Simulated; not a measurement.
## Band-structure calculation, with input and output: Ir

System: Ir (2 atoms in the cell).
Method: DFT, PBE, PAW with the program's default frozen-core files, scalar-relativistic, no spin polarisation.

It belongs to a series of runs on one base structure; here: volume scaled by 0.45, PAW files. Figures and captions count atoms from 1; the log counts them from 0 in places.

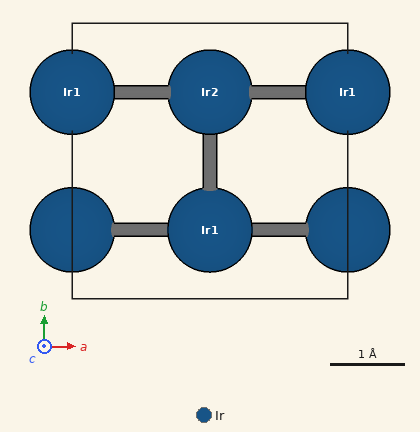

Figure 1. The structure as given in the input (ball-and-stick view of the cell 2 times as large as that of the calculation, set on its symmetry axes, along the c axis; atoms are numbered from 1 in the order of the input).

**Input**
```yaml
crystal:
  lattice:
    - [-1.8832542179, 1.8832542179, 1.0288025491]
    - [1.8832542179, -1.8832542179, 1.0288025491]
    - [1.8832542179, 1.8832542179, -1.0288025491]
  atoms:
    - { symbol: Ir, position: [-0.375, -0.125, -0.25] }
    - { symbol: Ir, position: [0.375, 0.125, 0.25] }
kpoints:
  mp_grid: { grid: [18, 18, 18] }
  band_path:
    path:
      - [0.0, 0.0, 0.0]
      - [0.0, 0.0, 0.5]
      - [-0.5, 0.5, 0.5]
      - [0.0, 0.0, 0.0]
      - [0.3246081334, 0.3246081334, -0.3246081334]
      - [-0.3246081334, 0.6753918666, 0.3246081334]
      - [-0.5, 0.5, 0.5]
      - [0.0, 0.0, 0.5]
      - [0.25, 0.25, 0.25]
    npoints: 8
scf:
  occupations: { method: fermi_dirac, width: 0.05 }
hamiltonian:
  xc: pbe
  pseudopotentials: { kind: paw }
output:
  forces: true
  stress: true
  eigenvalues: true
  populations: true
  dos: { projected: true, de: 0.2, e_range: [-14, 8] }
  write_density: true
  write_potential: true
  elf: true
  volumetric_format: npy
```

Launched with:
```bash
dft run input.yaml --threads 1 --pin off --max-ram 2048MiB --backend cpu --events-out ev --progress --plain --runs-dir out
```

**Log**
```
Engine: dft, aarch64-unknown-linux-gnu
Pseudopotentials: kind: paw
Pseudopotential: Ir, paw, valence charge 17, recommended cutoff 420 eV (normal), Ir.paw
Functional definition: PBE
  parameter kappa = 0.804
  parameter beta = 0.06672455060314922
  exchange = pbe_x(kappa = kappa, mu = beta*pi^2/3)
  correlation = pbe_c(beta = beta)
Crystal: 2 atoms, lattice volume = 14.595 Å³
Basis set: ecut = 420 eV, 287 PW (Γ), exchange–correlation on 40×40×40 points (8 copies of the dense FFT grid, shifted against one another)
Bands: 21, of which v1, the nominal top of the filled ones, is band 17 counted from 1 (16 counted from 0)
Symmetry: 16 space group operations
Space group: I41/amd (ITA 141), of the structure as read, at distance tolerance 2.4e-5 Å
k-points: 480 of 5832
Non-local potential: Ir, projectors of the file, l = 0: 3, l = 1: 2, l = 2: 2, l = 3: 1
PAW form: soft (Blöchl's): semilocal exchange-correlation on the pseudo side does not see the compensation charge
PAW one-centre angular grid: Ir, 590 points (default); XC on 64 Gauss nodes
Initial density: superposition of atomic densities (neutral atoms: chi_scale 0, normalization atom), corrected by the library's trained network
Initial wavefunctions: pseudopotential atomic-orbital guess
Functional: x = pbe(κ = 0.804, μ = 0.2195149727645171), c = pbe(β = 0.06672455060314922)
SCF iter   1: F=—  HF=-23832.145552 eV  |F-HF|=—  |Δ(HF+E_count)|=         —  Δρ=1.50e-1  dr2=1.34e0  ethr=1.77e-3  ⟨swp⟩=6.1  Hψ=53290  notcnv=0
preconditioner: auto → none  [metal: Δε(μ)=0.000 eV  Ē_g=16.818 eV  σ=0.050 eV  W_gap=0.00  n_scr=4 (ndim 8)  ℏωp=41.2 eV  f_vac=0.000  D(μ)=1.01/eV (n_scr^D=16)  sad-step TF]
SCF iter   2: F=—  HF=-23831.762094 eV  |F-HF|=—  |Δ(HF+E_count)|=   3.83e-1  Δρ=8.54e-2  dr2=4.68e-1  ethr=1.77e-3  ⟨swp⟩=2.0  Hψ=15667  notcnv=0  defer=61
SCF iter   3: F=—  HF=-23831.555125 eV  |F-HF|=—  |Δ(HF+E_count)|=   2.07e-1  Δρ=4.26e-3  dr2=8.86e-4  ethr=1.38e-3  ⟨swp⟩=2.6  Hψ=16548  notcnv=0  defer=61
SCF iter   4: F=—  HF=-23831.556006 eV  |F-HF|=—  |Δ(HF+E_count)|=   8.82e-4  Δρ=9.19e-4  dr2=3.96e-5  ethr=2.60e-6  ⟨swp⟩=2.1  Hψ=20490  notcnv=0  defer=60
SCF iter   5: F=—  HF=-23831.555985 eV  |F-HF|=—  |Δ(HF+E_count)|=   2.17e-5  Δρ=1.16e-4  dr2=8.33e-7  ethr=1.17e-7  ⟨swp⟩=2.5  Hψ=18150  notcnv=0  defer=60
SCF iter   6: F=-23831.555984 eV  HF=-23831.555984 eV  |F-HF|=4.52e-9  |Δ(HF+E_count)|=   3.21e-7  Δρ=1.94e-5  dr2=1.76e-8  ethr=2.94e-10  ⟨swp⟩=12.8  Hψ=80578  notcnv=0
SCF 1 converged in 6 iterations: F = -23831.555984 eV  dr2 = 1.76e-8
  greatest PAW one-centre occupation: 1.037 electrons in one spin orbital (limit 2), on the Ir atom at site 1 (counted from 0), in its partial waves of l = 1
```

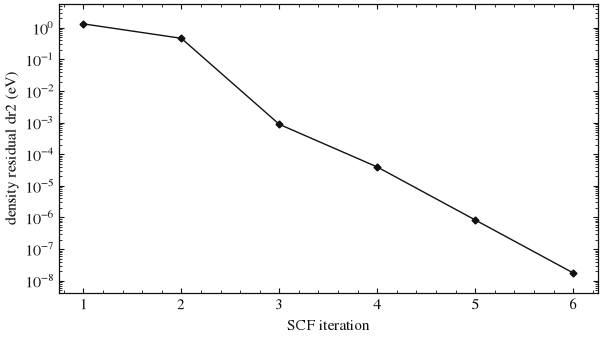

Figure 2. Convergence of the self-consistent field: density residual dr2 against the SCF iteration. The residual falls at every step.

```
NSCF: frozen V_eff on 65 k-points
SCF converged after 6 iterations
Free energy (F): -23831.555984 eV
Harris-Foulkes:  -23831.555984 eV  (|F-HF|=4.52e-9)
Internal energy: -23831.548501 eV  (E = F + TS)
E sigma→0 (E₀):  -23831.552243 eV
Entropy (-TS):   -0.007483 eV (-3.741 meV/atom)
Fermi energy:    54.790909 eV
--- Per-component energies (eV) ---
  E_band       = 675.150753
  E_kinetic    = 1390.391300
  E_local      = -705.266281  (includes V_loc(G=0)·N_el)
  E_nonlocal   = 185.513743
  E_hartree    = 474.255397
  E_xc         = -569.300179
  E_vxc        = -644.820499  (∫ρ·V_xc dr)
  E_paw        = -18474.840927  (= ΣΔE_a)
  E_vpaw       = -499.174612  (= ΣTr[D̂ρ^β])
  E_aug_tail   = 0.000145  (compensation charges beyond the density's cutoff)
  E_ewald      = -6132.301698
  E_smearing   = -0.007483  (= −TS)
  E_closure    = -0.000000  (closes the sum)
  Σ components = -23831.555984   (vs F -23831.555984, Δ=0.00e0)
--- Forces (eV/Å), atoms counted from 1 ---
  atom   1  Ir    -0.00000000    -0.00000000     0.00000000
  atom   2  Ir    -0.00000000    -0.00000000     0.00000000
  max |Σ_I F_I| component: 3.61e-16 eV/Å
--- Stress (GPa, compression-positive) ---
     1409.999004      -0.000000       0.000000
       -0.000000    1409.999004      -0.000000
        0.000000       0.000000    1410.147709
  P = ⅓ Tr σ = 1410.0486 GPa (14100.486 kbar)
--- Band table (eV; the first three rows and the last of 480) ---
  k-point 0: bands = ["-42.2796", "-39.8262", "-1.9032", "-1.9032", "4.1488", "4.2445", "4.4944", "4.4944", "34.4944", "37.1312", "38.8350", "40.7067", "41.7672", "50.6988", "50.6988", "51.0894", "51.0894", "60.1535", "64.2383", "65.1320", "65.1320"]
  k-point 1: bands = ["-42.2618", "-39.8457", "-1.8708", "-1.8691", "4.0233", "4.2485", "4.4210", "4.5585", "34.6189", "37.2693", "38.9434", "40.6533", "41.7176", "50.7572", "50.8247", "51.1904", "51.2172", "59.8837", "62.5430", "64.8682", "66.8088"]
  k-point 2: bands = ["-42.2089", "-39.9037", "-1.7737", "-1.7672", "3.7541", "4.2069", "4.2605", "4.6476", "34.9894", "37.6642", "39.2661", "40.5061", "41.5960", "50.9248", "51.1847", "51.4872", "51.5730", "59.1118", "60.4982", "64.0984", "68.7723"]
  k-point 479: bands = ["-41.0233", "-41.0233", "-3.3118", "-3.3118", "4.1237", "4.1237", "5.4290", "5.4290", "39.7966", "39.7966", "42.7460", "42.7460", "49.6177", "49.6177", "50.5112", "50.5112", "53.0093", "53.0093", "55.2244", "55.2244", "72.0851"]
--- Löwdin populations: 2 sites ---
  site symbol       q [e]
     0     Ir     16.8452
     1     Ir     16.8452
  spilling = 0.009103 (of n_electrons = 34.000000)
```

**File dos.tsv**
```
# E-E_F[eV]	g_bin_mean(E)[states/eV]	N(E)
# format = dft-dos/2
# fermi_ev = 54.790909
# fermi_mp_grid = 18 18 18
# fermi_mp_shift = 0 0 0
# tetrahedron_fermi_ev = 54.838925
# g_bin_mean(E): the states in a bin one row spacing wide, centred on E, divided by that spacing. States that the method places at a single energy (under output.dos.method: tetrahedron, those of a tetrahedron whose four corners have one energy) are counted whole in the row whose bin holds that energy (on the edge of two bins, in the lower row). The sum of g_bin_mean over a run of rows, times the row spacing, is the number of states from half a spacing under the first of them to half a spacing over the last (a plain sum, not the trapezoid rule).
-14.000000	1.182576e0	2.012242e1
-13.800000	1.199118e0	2.035874e1
-13.600000	1.210721e0	2.060052e1
-13.400000	1.244040e0	2.084974e1
-13.200000	1.236637e0	2.109206e1
-13.000000	1.317974e0	2.134767e1
-12.800000	1.258830e0	2.161067e1
-12.600000	1.127624e0	2.185172e1
-12.400000	1.048210e0	2.206450e1
-12.200000	1.172279e0	2.227617e1
-12.000000	1.519146e0	2.255636e1
-11.800000	1.557142e0	2.285684e1
-11.600000	1.695528e0	2.319117e1
-11.400000	1.430409e0	2.350811e1
-11.200000	1.128435e0	2.377013e1
-11.000000	8.131721e-1	2.395572e1
-10.800000	6.799743e-1	2.410269e1
-10.600000	6.008643e-1	2.422885e1
-10.400000	6.019526e-1	2.435145e1
-10.200000	6.314248e-1	2.446670e1
-10.000000	7.706175e-1	2.461033e1
-9.800000	8.260095e-1	2.477007e1
-9.600000	8.864401e-1	2.494283e1
-9.400000	8.978426e-1	2.512168e1
-9.200000	8.918960e-1	2.530136e1
-9.000000	8.389961e-1	2.547666e1
-8.800000	7.152141e-1	2.563139e1
-8.600000	6.434361e-1	2.576618e1
-8.400000	6.170449e-1	2.589116e1
-8.200000	6.418939e-1	2.601497e1
-8.000000	7.283044e-1	2.615189e1
-7.800000	8.028412e-1	2.630343e1
-7.600000	8.929278e-1	2.647732e1
-7.400000	9.304932e-1	2.665633e1
-7.200000	9.552868e-1	2.684920e1
-7.000000	8.991238e-1	2.703546e1
-6.800000	8.852339e-1	2.721018e1
-6.600000	8.798807e-1	2.738805e1
-6.400000	8.599350e-1	2.756213e1
-6.200000	8.675649e-1	2.773440e1
-6.000000	8.668424e-1	2.790866e1
-5.800000	8.406701e-1	2.807921e1
-5.600000	8.780699e-1	2.824946e1
-5.400000	9.722748e-1	2.843186e1
-5.200000	8.767970e-1	2.862485e1
-5.000000	7.866626e-1	2.878881e1
-4.800000	7.428683e-1	2.894110e1
-4.600000	7.058314e-1	2.908540e1
-4.400000	7.418453e-1	2.922591e1
-4.200000	9.070669e-1	2.939166e1
-4.000000	1.104839e0	2.958931e1
-3.800000	1.179267e0	2.982485e1
-3.600000	1.204977e0	3.005931e1
-3.400000	1.257689e0	3.030994e1
-3.200000	1.151401e0	3.055347e1
-3.000000	1.036665e0	3.077062e1
-2.800000	9.510747e-1	3.096780e1
-2.600000	9.939110e-1	3.116095e1
-2.400000	1.186141e0	3.136943e1
-2.200000	1.332109e0	3.163514e1
-2.000000	1.206828e0	3.188766e1
-1.800000	1.198593e0	3.212689e1
-1.600000	1.201642e0	3.236417e1
-1.400000	1.333709e0	3.261575e1
-1.200000	1.354939e0	3.289493e1
-1.000000	1.120756e0	3.314349e1
-0.800000	9.258479e-1	3.335344e1
-0.600000	7.055645e-1	3.350476e1
-0.400000	6.962492e-1	3.364355e1
-0.200000	7.632266e-1	3.378701e1
0.000000	9.362922e-1	3.395354e1
0.200000	9.677434e-1	3.415323e1
0.400000	8.963437e-1	3.433981e1
0.600000	7.954616e-1	3.450793e1
0.800000	7.349763e-1	3.466053e1
1.000000	7.347054e-1	3.480434e1
1.200000	7.391569e-1	3.495580e1
1.400000	6.631591e-1	3.509524e1
1.600000	6.117358e-1	3.522233e1
1.800000	5.980565e-1	3.534158e1
2.000000	5.916987e-1	3.546170e1
2.200000	5.900366e-1	3.557899e1
2.400000	5.917418e-1	3.569721e1
2.600000	6.025583e-1	3.581671e1
2.800000	5.982760e-1	3.593728e1
3.000000	5.887944e-1	3.605569e1
3.200000	5.850810e-1	3.617328e1
3.400000	5.757306e-1	3.628904e1
3.600000	5.598675e-1	3.640300e1
3.800000	5.469353e-1	3.651353e1
4.000000	5.410430e-1	3.662225e1
4.200000	5.359675e-1	3.672992e1
4.400000	5.298939e-1	3.683659e1
4.600000	5.215117e-1	3.694171e1
4.800000	5.161184e-1	3.704536e1
5.000000	5.122842e-1	3.714819e1
5.200000	5.061517e-1	3.725067e1
5.400000	5.095473e-1	3.735078e1
5.600000	5.297245e-1	3.745512e1
5.800000	5.235583e-1	3.756148e1
6.000000	4.886176e-1	3.766298e1
6.200000	4.730685e-1	3.775860e1
6.400000	5.650024e-1	3.786142e1
6.600000	4.875842e-1	3.797003e1
6.800000	3.930111e-1	3.805680e1
7.000000	3.525640e-1	3.813034e1
7.200000	3.358510e-1	3.819908e1
7.400000	3.317175e-1	3.826523e1
7.600000	3.541294e-1	3.833398e1
7.800000	3.601033e-1	3.840525e1
8.000000	3.559971e-1	3.847695e1
```

**File populations.tsv**
```
# site	symbol	l	j	q
# orbitals = lowdin
# n_electrons = 34.000000
# spilling = 0.009103
0	Ir	0_5S	-	1.934009
0	Ir	0_6S	-	0.783615
0	Ir	1_5P	-	5.956611
0	Ir	2_5D	-	8.171005
1	Ir	0_5S	-	1.934009
1	Ir	0_6S	-	0.783615
1	Ir	1_5P	-	5.956611
1	Ir	2_5D	-	8.171005
```

**File v_z.tsv**
```
# z_ang	v_es[eV]	v_tot[eV]
# format = dft-planar-average/11
# xc	pbe
# density_cutoff_ev	1680
# datasets	Ir=:simpson_from_first_knot:soft
# lattice	-1.883254218	1.883254218	1.028802549
# lattice	1.883254218	-1.883254218	1.028802549
# lattice	1.883254218	1.883254218	-1.028802549
# sites	2
# site	77	-0.000000000	-0.941627109	-0.257200637
# site	77	0.000000000	0.941627109	0.257200637
0.000000	2.609427e1	7.933014e0
0.142756	2.573539e1	7.391421e0
0.285512	2.463826e1	5.862561e0
0.428268	2.303571e1	3.796143e0
0.571025	2.165457e1	2.098211e0
0.713781	2.113822e1	1.479892e0
0.856537	2.165457e1	2.098211e0
0.999293	2.303571e1	3.796143e0
1.142049	2.463826e1	5.862561e0
1.284805	2.573539e1	7.391421e0
1.427562	2.609427e1	7.933014e0
1.570318	2.573539e1	7.391421e0
1.713074	2.463826e1	5.862561e0
1.855830	2.303571e1	3.796143e0
1.998586	2.165457e1	2.098211e0
2.141342	2.113822e1	1.479892e0
2.284098	2.165457e1	2.098211e0
2.426855	2.303571e1	3.796143e0
2.569611	2.463826e1	5.862561e0
2.712367	2.573539e1	7.391421e0
```

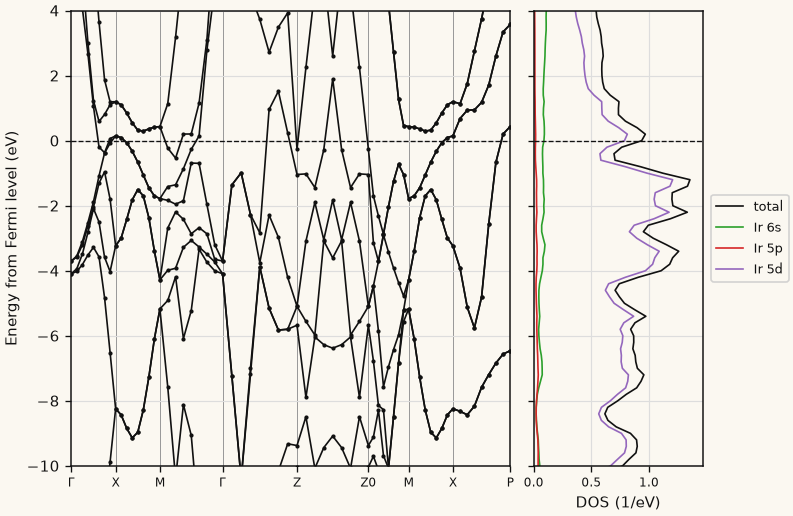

Figure 3. Band structure along Γ–X–M–Γ–Z–Z0–M–X–P and density of states (projected on Löwdin-orthogonalised atomic shells), with energies from the Fermi level. Bands cross the Fermi level: a metal at this level of theory.

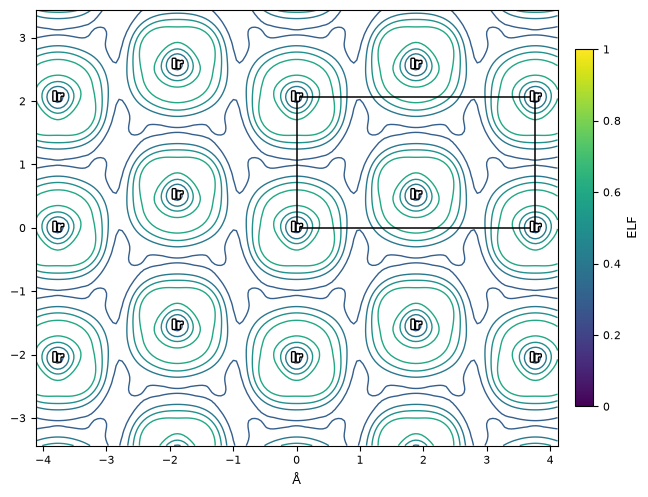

Figure 4. Electron localisation function on the (100) plane of the conventional cell. The plane passes through Ir nuclei. Ir–Ir (1.95 Å): the ELF is about 0.35 at the midpoint; no localised pair between them. Ir–Ir (2.06 Å): the ELF is about 0.30 at the midpoint; no localised pair between them. The strong features right at Ir lie inside the PAW spheres (semicore, d or f shells) and say nothing about bonding. The plotted fields are those of the smooth pseudo-waves, so they aren't physical inside the PAW spheres.

**Summary**

```json
{"quantity": "outcome", "value": "converged"}
{"quantity": "space group (tolerance 0.01 Å)", "value": "I4₁/amd (141)"}
{"quantity": "electrons treated", "value": "34"}
{"quantity": "free energy", "value": "−23831.5560 eV"}
{"quantity": "Fermi energy", "value": "54.791 eV"}
{"quantity": "pressure", "value": "1410.05 GPa"}
{"quantity": "electronic character", "value": "metal"}
{"quantity": "largest force (length of the vector)", "value": "under 0.001 eV/Å"}
{"quantity": "hardware", "value": "1 thread of Arm Neoverse V1, 24 GiB of memory available, shared host"}
{"quantity": "wall time", "value": "15 s"}
{"quantity": "peak memory", "value": "0.38 GiB"}
```

Spin–orbit coupling is left out, which matters for Ir. The cell is under a pressure of 1410 GPa at this level, so it is not at its volume of zero pressure.
